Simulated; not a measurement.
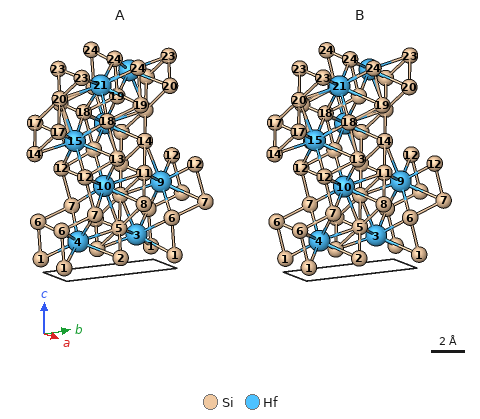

Two geometries of a slab of composition HfSi₂ (cut from the Cmcm phase), drawn at one scale. One is the start of a relaxation, the other its converged end. A ball-and-stick model of the cell of the calculation, outlined in the plane, without the vacuum (origin shifted), seen slightly off an axis.

The calculation used DFT PBE, scalar-relativistic, plane waves, PAW. Settings: plane-wave cutoff 420 eV; k-point mesh 10 × 5 × 1; occupations gaussian; smearing width 0.1 eV; no spin polarisation; dipole correction; atoms relaxed in a fixed cell; force threshold 0.02 eV/Å; at most 60 steps.

### Which geometry has the lower energy?

Structure A is the relaxed one. The slab is the (0 2 1) face of HfSi2. The energy falls by 0.715 eV per cell of the calculation in 5 geometry steps. The largest force component goes from 1.4 to 0.0048 eV/Å. The largest moves relative to the structure's centre, 0.31 Å, are those of Si atoms. Largest moves by element: Si 0.31 Å, Hf 0.09 Å. The cell stays as it was. Some distances before and after: Hf–Si 2.970 → 2.778 Å, Hf–Si 2.701 → 2.819 Å, Hf–Si 2.970 → 2.857 Å, Si–Si 2.596 → 2.493 Å. Bond angles that change, for instance: Hf–Si–Hf 76.6° → 83.0°, Si–Si–Si 90.4° → 95.2°, Hf–Si–Hf 85.9° → 81.5°. The run took 11 min on 8 threads of Arm Neoverse V1, with other jobs on the host, peak memory 5.9 GiB.
